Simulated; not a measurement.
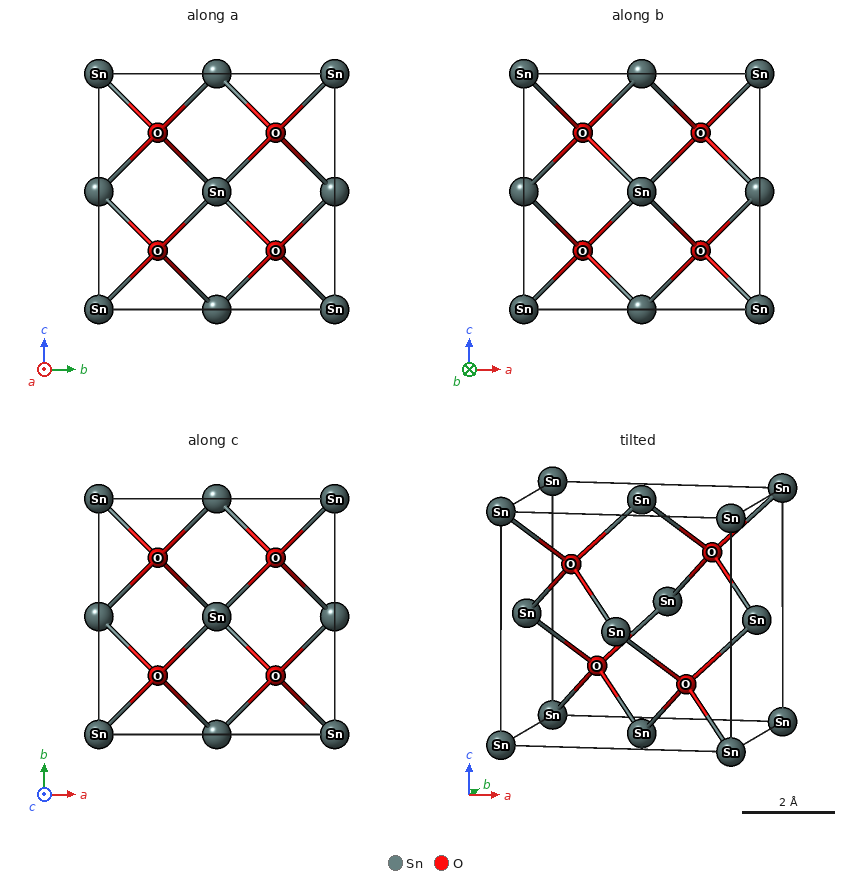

The crystal in a ball-and-stick representation, seen along the a axis, along the b axis, along the c axis and slightly off an axis. Lines trace the edges of the conventional unit cell.

Lattice parameters: a = 5.1546 Å, b = 5.1546 Å, c = 5.1546 Å, α = 90.000°, β = 90.000°, γ = 90.000°.

Write down what is shown as a CIF with its space group and independent sites.

```cif
data_structure
_symmetry_space_group_name_H-M 'F -4 3 m'
_symmetry_Int_Tables_number 216
_cell_length_a 5.1546
_cell_length_b 5.1546
_cell_length_c 5.1546
_cell_angle_alpha 90.000
_cell_angle_beta 90.000
_cell_angle_gamma 90.000
_cell_volume 136.96
loop_
_atom_site_label
_atom_site_type_symbol
_atom_site_symmetry_multiplicity
_atom_site_Wyckoff_symbol
_atom_site_fract_x
_atom_site_fract_y
_atom_site_fract_z
_atom_site_occupancy
Sn1 Sn 4 a 0.0000 0.0000 0.0000 1
O1 O 4 d 0.2500 0.2500 0.7500 1
```

The model was built from a structure type filled with these elements by a generator (whether the compound takes this form wasn't checked). Earlier steps of the study, as a rule a relaxation of our own, may have changed the cell and positions, so they can lie some per cent off the listed ones. It was run through an electronic-structure code as a DFT input.

At this level of theory the run's own cell isn't at rest (compressed, at 9 GPa), so its distances can differ from those at equilibrium, the more so the softer the solid.

Timing: the LDA single point behind this (2 atoms in its input) took 0.63 s on 4 threads of Intel Xeon at 2.7 GHz, with a peak memory of 0.32 GiB. The command was `dft run input.yaml --threads 4 --pin off --max-ram 12288MiB --backend cpu --events-out ev --progress --plain --runs-dir out`. The host was shared, so the time is rough. The program was a development build.
